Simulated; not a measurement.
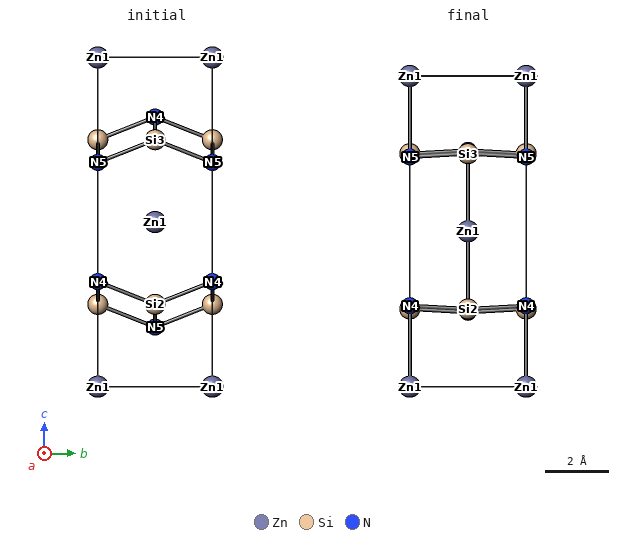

The structure of crystalline ZnSi2N2 (a generated structure, set up in I4/mmm) (coarse preliminary run) before (left) and after (right) a relaxation, at one scale.

A ball-and-stick model of the conventional cell (2 times the calculation's cell), seen along the a axis. Lengths and directions refer to the drawn axes.

All numbers below come from DFT PBE, scalar-relativistic, plane waves, PAW. Settings: plane-wave cutoff 420 eV; k-point mesh 6 × 6 × 6; occupations gaussian; smearing width 0.1 eV; no spin polarisation; cell and atoms relaxed; force threshold 0.04 eV/Å; at most 70 steps.

Summarise the run.

Answer. The largest moves relative to the cell, 0.58 Å, are those of N4 and N5. N5 goes along +c. Zn and Si stay in place. The volume changes by −2.6 %, with a = b 3.671 → 3.729 Å (+1.6 %), c 10.548 → 9.953 Å (−5.6 %). Some distances before and after: Zn1–N4 3.365 → 2.592 Å, Si2–N4 1.974 → 1.868 Å. Bond angles that change, for instance: Si2–N5–Si2 136.7° → 173.6°, N4–Si2–N4 136.7° → 173.6°, Si2–N5–Si3 82.2° → 89.8°. The space group stays I4/mmm (No. 139). After 6 accepted moves (8 points after the start) the energy has fallen by 256 meV per atom. The largest force component goes from 1.2 to 0.017 eV/Å. The pressure goes from 0.52 to −0.06 GPa. The line search rejected the trial step at point 4 of the run, counted from 0. At 1 point the geometry stayed and the basis and grid were re-selected for the new cell (energy shift of 0.3 meV per atom at most each time).

Run time: the PBE cell relaxation behind this (5 atoms in its input) took 28 s on one thread of Intel Xeon at 2.7 GHz, with a peak memory of 0.39 GiB. The command was `dft run input.yaml --threads 1 --pin off --max-ram 2560MiB --backend cpu --events-out ev --progress --plain --runs-dir out`. The host was shared with other jobs. The program was a development build.
